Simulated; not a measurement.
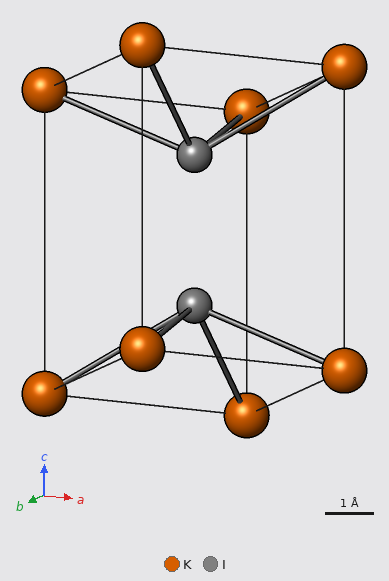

Lattice vibrations of solid KI₂ (a generated structure), at the zone centre. The picture is a ball-and-stick view of the cell of the calculation, seen from a free direction.

Method: DFT PBE, scalar-relativistic, plane waves, PAW. Settings: plane-wave cutoff 420 eV; k-point mesh 10 × 10 × 8; occupations fermi dirac; smearing width 0.15 eV; no spin polarisation.

The frequencies depend somewhat on the k-mesh and the smearing.

Which optical modes does it have, at what frequencies, and is it stable there?

The calculation's cell holds 3 atoms, so there are 6 optical modes, in 4 levels. The optical modes span E_g + A₂u + E_u + A₁g. No level is unstable.

```csv
level,symmetry,frequency (cm⁻¹),activity
1,E_g,55,Raman-active
2,A₂u,67,infrared-active
3,E_u,79,infrared-active
4,A₁g,127,Raman-active
```

In this calculation the crystal has no gap, so free carriers would screen its infrared response.

The modes drawn as arrows (one member of each degenerate set):

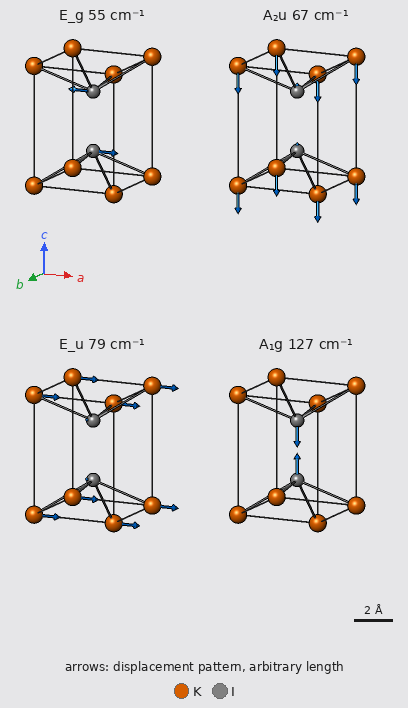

Limits of the set-up: an odd number of electrons was run without spin polarisation, which fails if the electron would localise.

The PBE phonon run behind this took 14 min of wall time on one thread of Arm Neoverse V1, with a peak memory of 1.6 GiB. Launch command: `dft run input.yaml --threads 1 --pin off --max-ram 2560MiB --backend cpu --events-out ev --progress --plain --runs-dir out`. The host was shared with other jobs. The program was a development build.
